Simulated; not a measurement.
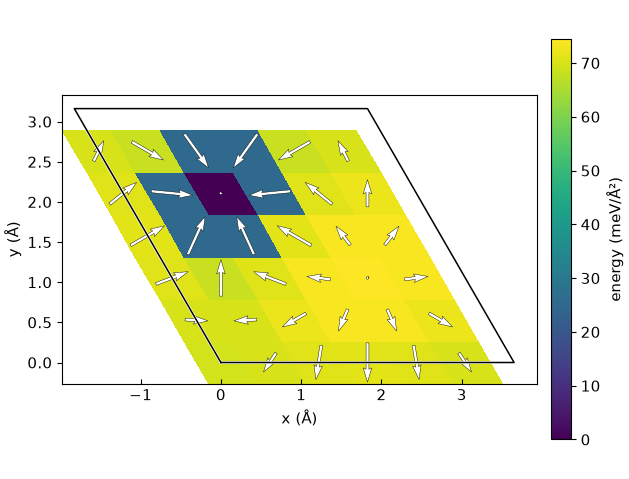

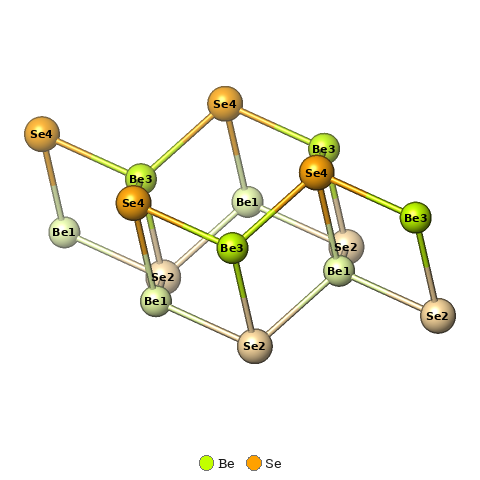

Energy landscape of a bilayer of two BeSe sheets of the honeycomb type, the upper one turned by 180 degrees about the normal (4 atoms in the cell). The upper layer of a bilayer is slid over the lower one; relaxed at each slide: the heights of all atoms; the origin of the map has Be3 above Be1. Places are given modulo a cell vector. The map is drawn in real space over the plane of the slide. The grid has 6 × 6 points; 15 points were computed and 21 follow by symmetry. Energies are in meV/Å², from the lowest grid point. The relaxed layer distance jumps between some neighbouring points. The calculation used DFT PBE+D3(BJ), scalar-relativistic, plane waves, PAW. Settings: cutoff 420 eV, k-mesh 9×9×1, gaussian smearing 0.05 eV, no spin polarisation.

Drawn: one coloured cell a grid point, arrows along the force (downhill), their lengths compressed, the outline of one cell of the plane. The second picture is the structure at the lowest point; the lower layer is drawn fainter.

Q: Where are the lowest and the highest points?

A: The lowest grid point is at (2/6, 4/6) of the cell vectors. The highest grid point, (4/6, 2/6) of the cell vectors, lies 74 meV/Å² above the lowest. Facing atoms of the upper layer at the lowest point: Be above Se of a deeper plane, the Se behind them above Be; at the highest: Be above a hollow, Se above Se. The relaxed distance between the facing planes is 1.54 Å at the lowest and 4.10 Å at the highest point.

The input of one point:

```yaml
crystal:
  lattice:
    - [3.6515728059, 0.0, 0.0]
    - [-1.8257864029, 3.1623548137, 0.0]
    - [0.0, 0.0, 17.5014501158]
  atoms:
    - { symbol: Be, position: [0.3333333333, 0.6666666667, 0.2613797423] }
    - { symbol: Se, position: [0.6666666667, 0.3333333333, 0.2571215511] }
    - { symbol: Be, position: [0.6666666667, 1.3333333333, 0.4695914673] }
    - { symbol: Se, position: [0.3333333333, 1.6666666667, 0.4738537363] }
basis:
  ecutwfc: 420
kpoints:
  mp_grid: { grid: [9, 9, 1] }
hamiltonian:
  xc: pbe
  dispersion: d3bj
scf:
  occupations: { method: gaussian, width: 0.05 }
output:
  forces: true
  eigenvalues: true
relax:
  adjacent_minimum: "off"
  f_tol: 0.003
  max_steps: 20
  constraints: [{ site: 1 }, { sites: [0, 2, 3], fix: xy }]
efield:
  axis: 3
  dipole_correction: true
  ramp_width: 0.04
```

Each point was launched as `dft run input.yaml --threads 1 --pin off --max-ram 3072MiB --backend cpu --events-out ev --progress --plain --runs-dir out`. The whole map (15 points run) took 50 min on 1 thread of Arm Neoverse N1, on a shared host.
